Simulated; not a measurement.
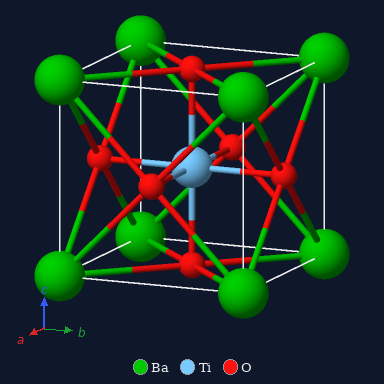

System: BaTiO₃, space group Pm-3m (No. 221) (cell built by us, not taken from a database). The picture shows the conventional cell.

Input file:
```
crystal:
  lattice:
    - [3.9943, 0.0, 0.0]
    - [0.0, 3.9943, 0.0]
    - [0.0, 0.0, 3.9943]
  atoms:
    - { symbol: Ba, position: [0.0, 0.0, 0.0] }
    - { symbol: Ti, position: [0.5, 0.5, 0.5] }
    - { symbol: O, position: [0.5, 0.5, 0.0] }
    - { symbol: O, position: [0.5, 0.0, 0.5] }
    - { symbol: O, position: [0.0, 0.5, 0.5] }
basis:
  ecutwfc: 500
kpoints:
  mp_grid: { grid: [8, 8, 8] }
hamiltonian:
  xc: r2scan
scf:
  occupations: { method: fixed }
output:
  eigenvalues: true
phonons:
  method: dfpt
  dielectric: true
  rigid_motions: translations
  eigenvectors: true
```

Launched with:
```bash
dft run input.yaml --threads 2 --pin off --max-ram 7168MiB --backend cpu --events-out ev --progress --plain --runs-dir out
```

Method: infrared-active and silent optical phonons at the zone centre of an insulator with atoms at rest in the given cell, intensity summed over the level, zero macroscopic field, imaginary frequencies are negative; PAW. Level: r2SCAN, no spin polarisation.

- wave cutoff: 500 eV
- k mesh: 8×8×8
- occupations: fixed
- pressure: 0 GPa

Predict the infrared spectrum of the zone-centre phonons.

Three modes are imaginary, the softest at 226.5i cm⁻¹, so the structure is dynamically unstable. The strongest infrared line is at 179.8 cm⁻¹, followed by 472.5 (40 % of it).

```json
{"frequency (cm⁻¹)": "-226.5", "degeneracy": "3", "infrared ((D/Å)²/amu)": "247"}
{"frequency (cm⁻¹)": "179.8", "degeneracy": "3", "infrared ((D/Å)²/amu)": "8.06"}
{"frequency (cm⁻¹)": "299.3", "degeneracy": "3", "infrared ((D/Å)²/amu)": "0"}
{"frequency (cm⁻¹)": "472.5", "degeneracy": "3", "infrared ((D/Å)²/amu)": "3.21"}
```

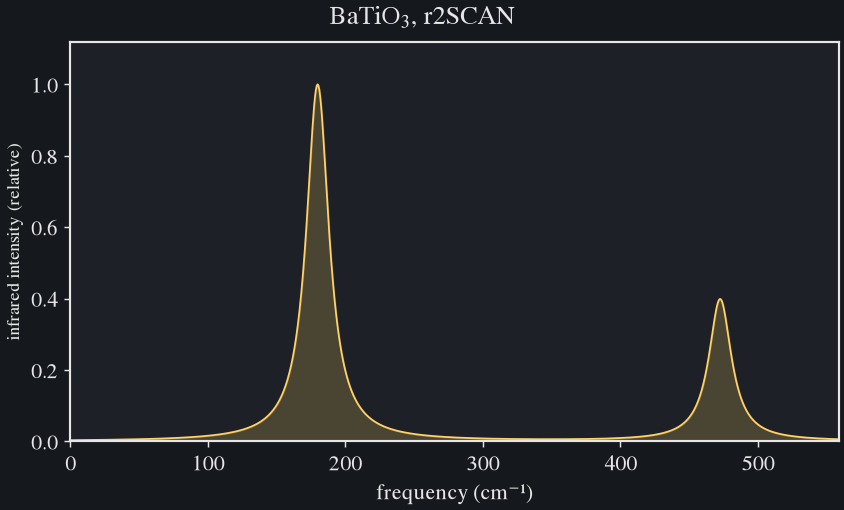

Lines are broadened by Lorentzians of 20 cm⁻¹ full width; the spectrum is scaled to its strongest line. These are zero-field (TO) frequencies; inactive modes don't show. Modes with imaginary frequency are left out of the spectrum.

Cost: the r2SCAN phonon run behind this took 3.1 min on 2 threads of AMD EPYC 9R45 (Zen 5), with a peak memory of 4.4 GiB. The host was shared, and the program was a development build.
